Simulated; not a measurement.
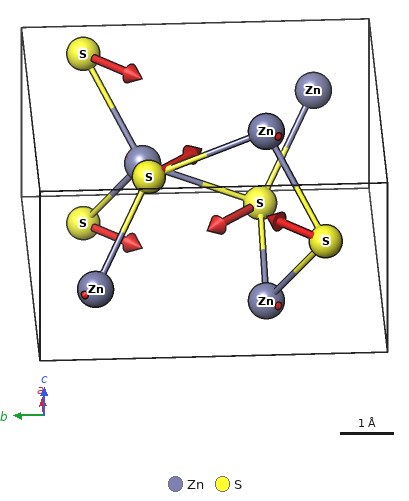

One vibrational mode of crystalline ZnS (a generated structure) at the zone centre. The red arrows are the displacements of the atoms (eigenvector over the root of the mass), of arbitrary overall length and sign. Style: ball-and-stick. Shown: the cell of the calculation, from a free direction.

These are results of DFT PBE, scalar-relativistic, plane waves, PAW, not measurements.

Input file:
```yaml
crystal:
  lattice:
    - [6.6071414524, 0.0, 0.0]
    - [0.0, 6.6071414524, 0.0]
    - [0.0, 0.0, 3.6455828108]
  atoms:
    - { symbol: Zn, position: [0.6690372181, 0.6690372181, 0.5] }
    - { symbol: Zn, position: [0.1690372181, 0.8309627819, 0.25] }
    - { symbol: Zn, position: [0.3309627819, 0.3309627819, 0.0] }
    - { symbol: Zn, position: [0.8309627819, 0.1690372181, 0.75] }
    - { symbol: S, position: [0.8310009307, 0.8310009307, 0.0] }
    - { symbol: S, position: [0.3310009307, 0.6689990693, 0.75] }
    - { symbol: S, position: [0.1689990693, 0.1689990693, 0.5] }
    - { symbol: S, position: [0.6689990693, 0.3310009307, 0.25] }
basis:
  ecutwfc: 420
kpoints:
  mp_grid: { grid: [4, 4, 8] }
hamiltonian:
  xc: pbe
scf:
  occupations: { method: fixed }
output:
  eigenvalues: true
phonons:
  method: dfpt
  dielectric: true
  rigid_motions: translations
  eigenvectors: true
  qmesh: [1, 1, 2]
  temperatures: { t_max: 1000, t_step: 100 }
  qpath:
    path:
      - [[0.0, 0.0, 0.0], [0.0, 0.5, 0.0], [0.5, 0.5, 0.0], [0.0, 0.0, 0.0], [0.0, 0.0, 0.5], [0.0, 0.5, 0.5], [0.5, 0.5, 0.5], [0.0, 0.0, 0.5]]
      - [[0.0, 0.5, 0.0], [0.0, 0.5, 0.5]]
      - [[0.5, 0.5, 0.0], [0.5, 0.5, 0.5]]
    npoints: 8
```

Run as
```bash
dft run input.yaml --threads 1 --pin off --max-ram 2560MiB --backend cpu --events-out ev --progress --plain --runs-dir out
```

Frequencies are those without the non-analytic (LO–TO) term.

**Give the symmetry, activity and frequency of this mode.**

This is the B₂ mode at 321 cm⁻¹, the highest optical level, Raman-active by symmetry. Atoms of one kind move against one another, with no net shift of any sublattice; the kinetic energy is shared as S 99 %, Zn 1 %.

Timing: the PBE phonon run behind this took 23 min of wall time on one thread of Arm Neoverse V1, with a peak memory of 2.1 GiB. The host was shared with other jobs. The program was a development build.
